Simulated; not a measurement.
InBi (space group F-43m, No. 216): the input geometry of an electronic-structure calculation (not necessarily at equilibrium); the starting structure was generated, so it need not be a known form of this composition.

```
In Bi
1.0
     6.76156    0.00000    0.00000
     0.00000    6.76156    0.00000
     0.00000    0.00000    6.76156
In Bi
4 4
Direct
  0.00000 0.00000 0.00000
  0.00000 0.50000 0.50000
  0.50000 0.00000 0.50000
  0.50000 0.50000 0.00000
  0.25000 0.25000 0.75000
  0.25000 0.75000 0.25000
  0.75000 0.25000 0.25000
  0.75000 0.75000 0.75000
```

Bonds are taken as Bi–In below 3.3 Å; no other contact counts. Simplification: prune 0- and 1-connected atoms, fold 2-connected ones into links.

Derive the underlying net.

The result is a uninodal 4-connected, three-periodic net: In and Bi are 4-connected nodes. It is the dia net, known from diamond, zinc blende and cristobalite. It is a single net, without interpenetration.

| node | links | point symbol | coordination sequence |
| --- | --- | --- | --- |
| In and Bi | 4 | 6⁶ | 4 12 24 42 |

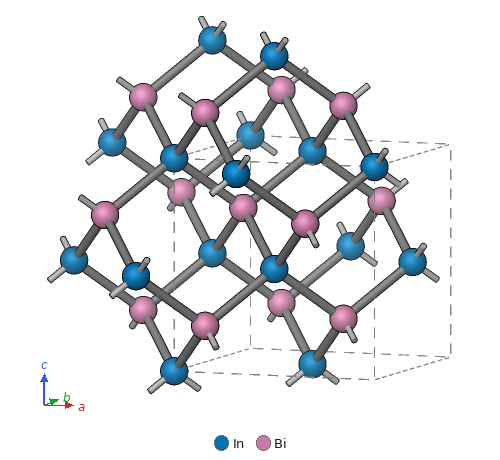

Nodes are coloured by element. Edges to nodes outside the piece are drawn as stubs.

The PBEsol single point behind this (2 atoms in its input) took 4.2 s of wall time on 4 threads (processor not recorded). Command: `dft run input.yaml --threads 4 --pin off --max-ram 3686MiB --backend cpu --events-out ev --progress --plain --runs-dir out`. The program was a development build.
